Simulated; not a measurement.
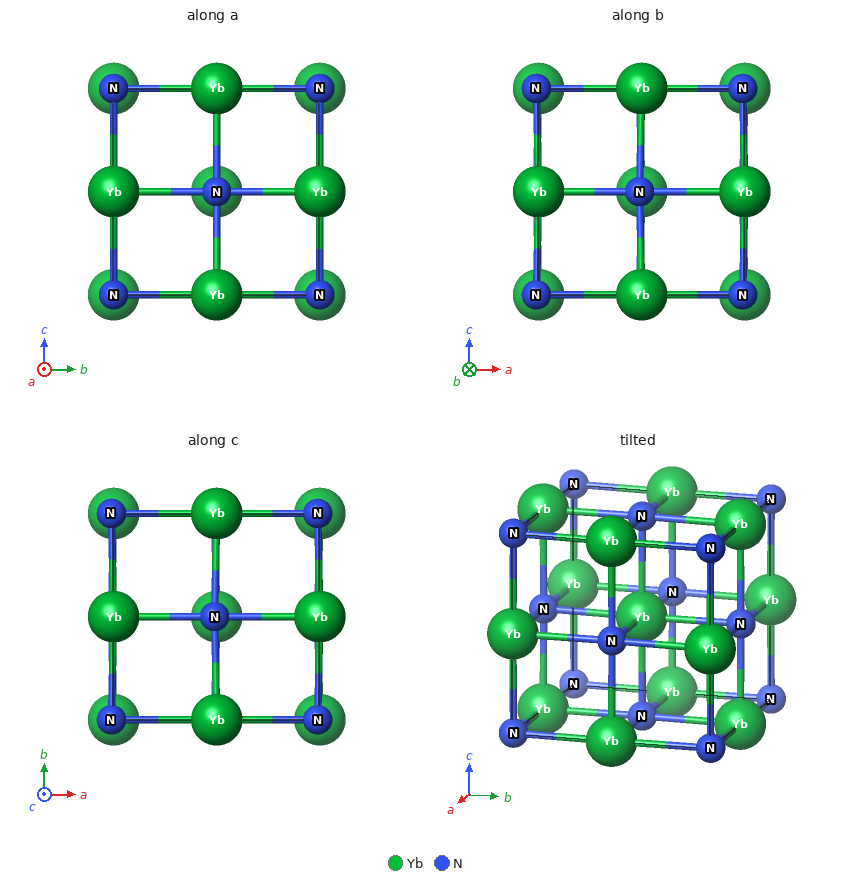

We look at a ball-and-stick model of the crystal along the a axis, along the b axis, along the c axis and slightly off an axis. The lines enclose the drawn cell (a repeat of the simulation cell); boundary atoms appear with their images.

Lattice parameters: a = 4.8009 Å, b = 4.8009 Å, c = 4.8009 Å, α = 90.000°, β = 90.000°, γ = 90.000°.

> Express the structure as a CIF in P1 with every atom of the cell, with free fractional coordinates to two decimals.

```cif
data_structure
_symmetry_space_group_name_H-M 'P 1'
_symmetry_Int_Tables_number 1
_cell_length_a 4.8009
_cell_length_b 4.8009
_cell_length_c 4.8009
_cell_angle_alpha 90.000
_cell_angle_beta 90.000
_cell_angle_gamma 90.000
_cell_volume 110.66
loop_
_atom_site_label
_atom_site_type_symbol
_atom_site_fract_x
_atom_site_fract_y
_atom_site_fract_z
_atom_site_occupancy
Yb1 Yb 0.50 0.00 0.00 1
N1 N 0.99 0.00 0.00 1
Yb2 Yb 0.00 0.50 0.00 1
N2 N 0.49 0.50 0.00 1
Yb3 Yb 0.00 0.00 0.50 1
N3 N 0.49 0.00 0.50 1
Yb4 Yb 0.50 0.50 0.50 1
N4 N 0.99 0.50 0.50 1
```

The structure was taken from a structure type filled with these elements by a generator (whether the compound takes this form wasn't checked). The cell was then strained or its atoms displaced on purpose. It was the input of a calculation with the program.

Run time: the run behind this (2 atoms in its input) took 12 s on one thread of Arm Neoverse V2, with a peak memory of 0.47 GiB. Command: `dft run input.yaml --threads 1 --pin off --max-ram 2048MiB --backend cpu --events-out ev --progress --plain --runs-dir out`. The host was shared, so the time is rough. The program was a development build.
